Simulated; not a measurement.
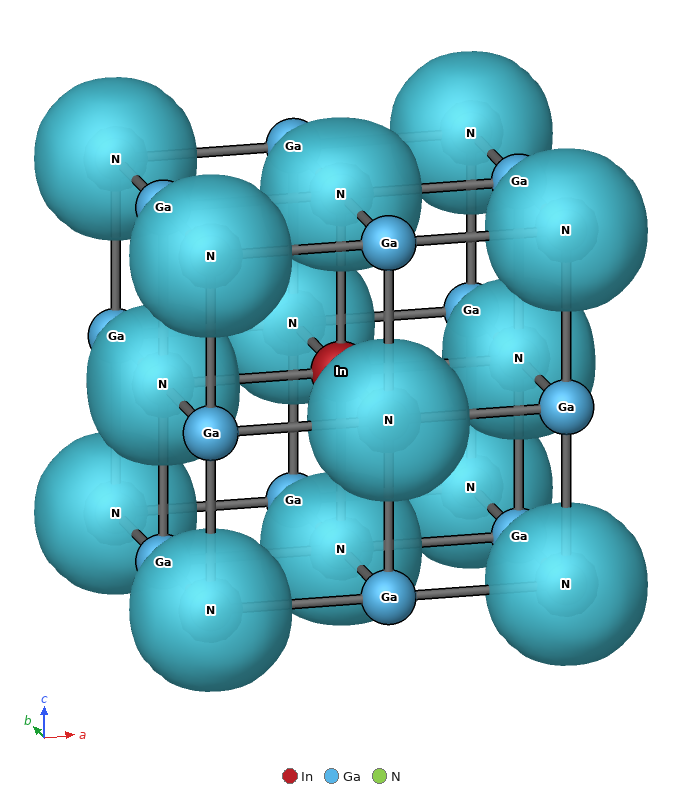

*InGa₃N₄. Isosurface of the electron localisation function at 0.6 (cyan), seen slightly off an axis. Only the valence region is drawn (cores and ρ < 0.01 e/Å³ removed). Sticks mark near contacts.*

Space group Pm-3m; a cell that goes back to a database of computed crystals (as listed there, or changed since), not necessarily the ambient phase; started from the BaSr3O4-221 prototype, which need not be the ambient phase.

Level of theory: DFT, PBEsol, plane waves, PAW.

In a PAW calculation such maps are meaningful between the atoms, not at the nuclei.

Q: Identify the bonds, lone pairs and shells in this picture.

A: The surface consists of four regions wrapped around N (the valence shell of each), counted in one cell of 8 atoms. Any copies at cell faces, edges or corners count once. Profiles from the grid: Ga–N (2.18 Å): the ELF peaks at about 0.80 in the valence shell of N, 0.6 Å from its nucleus, and is about 0.35 at the midpoint. In–N (2.18 Å): the ELF peaks at about 0.85 in the valence shell of N, 0.6 Å from its nucleus, and is about 0.20 at the midpoint; no localised pair shows between them.

Run time: the PBEsol relaxation behind this (8 atoms in its input) took 8.2 s (wall time) on 4 threads of Arm Neoverse V1, with a peak memory of 0.47 GiB. Command: `dft run input.yaml --threads 4 --pin off --max-ram 4608MiB --backend cpu --events-out ev --progress --plain --runs-dir out`. The host was shared with other jobs. The program was a development build.
